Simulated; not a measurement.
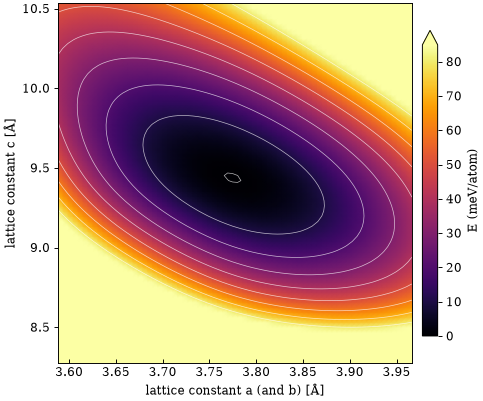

Energy landscape of GdAg₂ (I4/mmm, No. 139; 3 atoms in the cell). 
- The energy is mapped over the lattice constants a and c of the conventional cell.
- Coordinates scanned: (1) lattice constant a (and b); (2) lattice constant c.
- Nothing is relaxed (fractional coordinates fixed).
- Grid: 5 × 5 points.
- Energies: meV/atom, counted from the lowest grid point.
- Open f shells are treated without U or spin-orbit coupling.
- The calculation used DFT PBE, scalar-relativistic, plane waves, PAW. Settings: cutoff 420 eV, k-mesh 14×14×14, gaussian smearing 0.15 eV, spin-polarised.

Drawn: a smooth colour map with a few white contour lines, one colour for all values above the top of the scale. Between grid points the surface is interpolated. 

What does the map say about the system?

The lowest grid point is at lattice constant a (and b) = 3.777 Å, lattice constant c = 9.40 Å. It is the only kind of minimum in the scanned range. The highest grid point, lattice constant a (and b) = 3.588 Å, lattice constant c = 8.28 Å, lies 377 meV/atom above the lowest. Round the minimum the valley is somewhat tilted: raising lattice constant a (and b) shifts the best value of lattice constant c downwards (coupling k₁₂/√(k₁₁k₂₂) about 0.5).

The input of one point:

```yaml
crystal:
  lattice:
    - [-1.8886907714, 1.8886907714, 4.7020636076]
    - [1.8886907714, -1.8886907714, 4.7020636076]
    - [1.8886907714, 1.8886907714, -4.7020636076]
  atoms:
    - { symbol: Gd, position: [0.0, 0.0, 0.0], spin: 7.67 }
    - { symbol: Ag, position: [0.3283608749, 0.3283608749, 0.0] }
    - { symbol: Ag, position: [0.6716391251, 0.6716391251, 0.0] }
basis:
  ecutwfc: 420
kpoints:
  mp_grid: { grid: [14, 14, 14] }
hamiltonian:
  xc: pbe
scf:
  occupations: { method: gaussian, width: 0.15 }
output:
  forces: true
  stress: true
  eigenvalues: true
  populations: true
  write_density: true
  write_potential: true
  elf: true
  volumetric_format: npy
magnetization:
  spin_polarized: true
```

The whole map (25 points run) took 14 min on 4 threads of Arm Neoverse V1, on a shared host.
